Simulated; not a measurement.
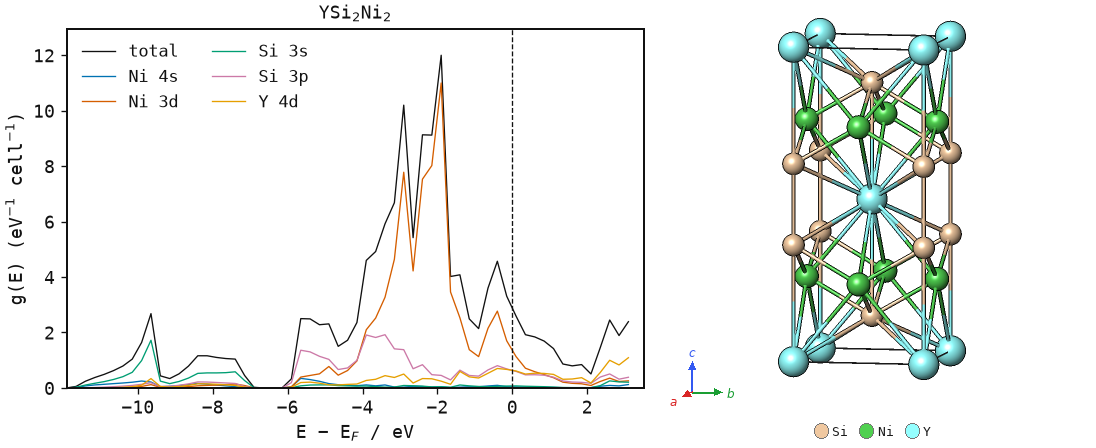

Source: calculation with the program.

Density of states, beside the structure. Energies are counted from the Fermi level. The partial curves are projected on Löwdin-orthogonalised atomic shells.

Input of the run:

```
crystal:
  lattice:
    - [0.0, 3.960337, 0.0]
    - [3.960337, 0.0, 0.0]
    - [1.980169, 1.980169, -4.709934]
  atoms:
    - { symbol: Si, position: [0.3708, 0.3708, 0.2584] }
    - { symbol: Si, position: [0.6292, 0.6292, 0.7416] }
    - { symbol: Ni, position: [0.25, 0.75, 0.5] }
    - { symbol: Ni, position: [0.75, 0.25, 0.5] }
    - { symbol: "Y", position: [0.0, 0.0, 0.0] }
  symmetry: { tolerance: 0.0003 }
kpoints:
  mp_grid: { grid: [9, 9, 9], shift: [0, 0, 0] }
  band_path:
    path:
      - [0.0, 0.0, 0.0]
      - [0.5, 0.5, 0.5]
      - [0.5, 0.5, 0.25]
      - [0.0, 0.5, 0.0]
      - [0.0, 0.0, 0.0]
      - [0.0, 0.0, -0.5]
      - [0.0, 0.4116219, -0.29418905]
      - [0.0, 0.5883781, 0.29418905]
      - [0.0, 0.0, 0.0]
      - [0.5, 0.5, 0.5]
      - [0.4116219, 0.5883781, 0.5]
    npoints: 6
magnetization:
  spin_polarized: false
scf:
  occupations: { method: fermi_dirac, width: 0.0511 }
  lower_state_search: "off"
  max_iter: 200
hamiltonian:
  pseudopotentials: { kind: paw }
  xc: r2scan
basis:
  ecutwfc: 500
  fft_grid_basis: typed
output:
  forces: true
  stress: true
  eigenvalues: true
  bader: true
  populations: true
  elf: true
  write_potential: true
  volumetric_format: npy
  dos:
    e_range: [-12, 8]
    de: 0.05
    projected: { site_lists: { Ni: [Ni], Si: [Si], "Y": ["Y"] } }
checkpoint:
  read: saved_state
```

Metal or insulator, and how many states lie at the Fermi level?

It is a metal. The density of states at the Fermi level is about 3 per eV and cell (mean within 0.25 eV), or 0.59 per atom.

Where is the centre of the Ni 3d band?

Over the range shown, the centre of the Ni 3d weight lies 2.2 eV below the Fermi level, and about 90 % of the shell is filled.

Which states dominate at the Fermi level?

By projected weight, the states within 0.3 eV of the Fermi level are Ni 3d (50 %), Si 3p (25 %) and Y 4d (25 %).

The run has no spin polarisation, so a magnetic state may lie lower. The structure was built from a prototype or by substitution, so it need not be a known phase.

The run behind this (5 atoms in its input) needed 97 s (wall time) on one thread (processor not recorded). The program was a development build.
